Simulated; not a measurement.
Consider Ag3Sb.

```xyz
8
Lattice="5.6554 0.0000 0.0000 0.0000 5.6554 0.0000 0.0000 0.0000 5.6554" Properties=species:S:1:pos:R:3 pbc="T T T"
Ag    2.8277    0.0000    0.0000
Ag    0.0000    2.8277    2.8277
Ag    0.0000    2.8277    0.0000
Ag    2.8277    0.0000    2.8277
Ag    0.0000    0.0000    2.8277
Ag    2.8277    2.8277    0.0000
Sb    0.0000    0.0000    0.0000
Sb    2.8277    2.8277    2.8277
```

Space group Im-3m; a structure generated by program, which may or may not match a known phase.

Computed with DFT PBE, scalar-relativistic, plane waves, PAW.

Predict the valence pseudo-density and electron localisation function between the atoms.

Answer. Ag–Ag (2.83 Å): the density is about 0.23 e/Å³ at the midpoint; the ELF is about 0.15 at the midpoint; no localised pair shows between them.
Ag–Sb (2.83 Å): the density is about 0.3 e/Å³ at the midpoint; the ELF is about 0.35 at the midpoint (no shared electron pair shows on this line).

Does the calculation give a band gap?

Answer. It has no gap at the Fermi level at this level of theory.

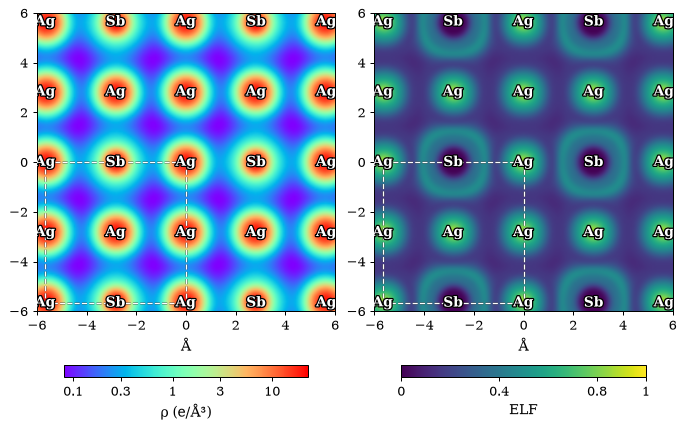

Computed valence pseudo-density and electron localisation function on the (010) plane of the conventional cell, in this order. 

In a PAW calculation such maps are meaningful between the atoms, not at the nuclei.

Timing: the PBE cell relaxation behind this (4 atoms in its input) needed 65 s (wall time) on one thread of Arm Neoverse V1, with a peak memory of 0.5 GiB. Command: `dft run input.yaml --threads 1 --pin off --max-ram 2048MiB --backend cpu --events-out ev --progress --plain --runs-dir out`. The host was shared, and the program was a development build.
